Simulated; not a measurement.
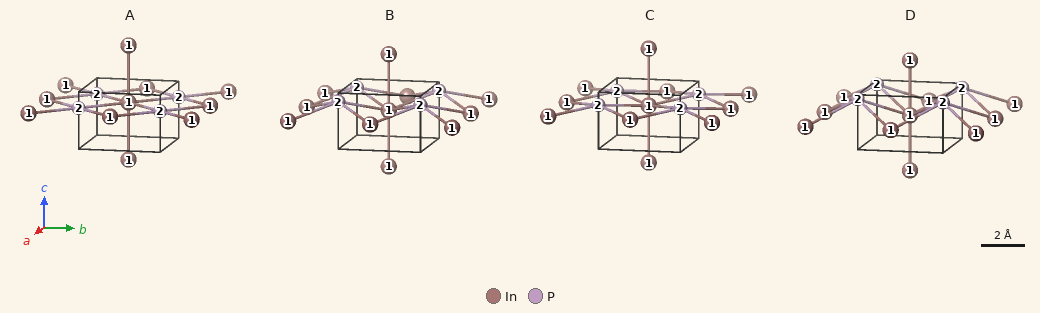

4 geometries from one relaxation of crystalline InP (a generated structure, set up in P4mm) (coarse preliminary run), in shuffled order. A ball-and-stick model of the cell of the calculation, seen slightly off an axis.

The calculation used DFT PBE, scalar-relativistic, plane waves, PAW. Settings: plane-wave cutoff 420 eV; k-point mesh 4 × 4 × 6; occupations gaussian; smearing width 0.1 eV; no spin polarisation; cell and atoms relaxed; force threshold 0.04 eV/Å; at most 70 steps.

Order the frames from highest to lowest energy.

Answer. D, B, C, A. They are steps 0, 1, 2, 5, at +220 meV per atom, +84.4 meV per atom, +15.5 meV per atom relative to the last. After 4 accepted moves (5 points after the start) the energy has fallen by 220 meV per atom. The largest force component goes from 0.26 to 0.001 eV/Å. Pressure: −1.05 GPa at the start and −0.05 GPa at the end. At 1 point the geometry stayed and the basis and grid were re-selected for the new cell (energy shift of 0.2 meV per atom at most each time). The largest moves relative to the cell, 0.55 Å, are those of In1 and P2. In1 goes along +c. By element the largest moves are In 0.55 Å, P 0.55 Å. Cell: a = b 4.156 → 3.975 Å (−4.4 %), c 2.654 → 2.753 Å (+3.7 %). Volume −5.1 %. Some distances before and after: In1–P2 3.125 → 2.811 Å, In1–In1 2.654 → 2.753 Å. The space group (tolerance 0.01 Å) goes from P4mm (No. 99) to P4/mmm (No. 123). Cost: 12 s on 1 thread of Arm Neoverse V1 (shared host), peak memory 0.3 GiB.

Limits of the set-up: the k-point mesh may be coarse for a cell with partly filled bands.
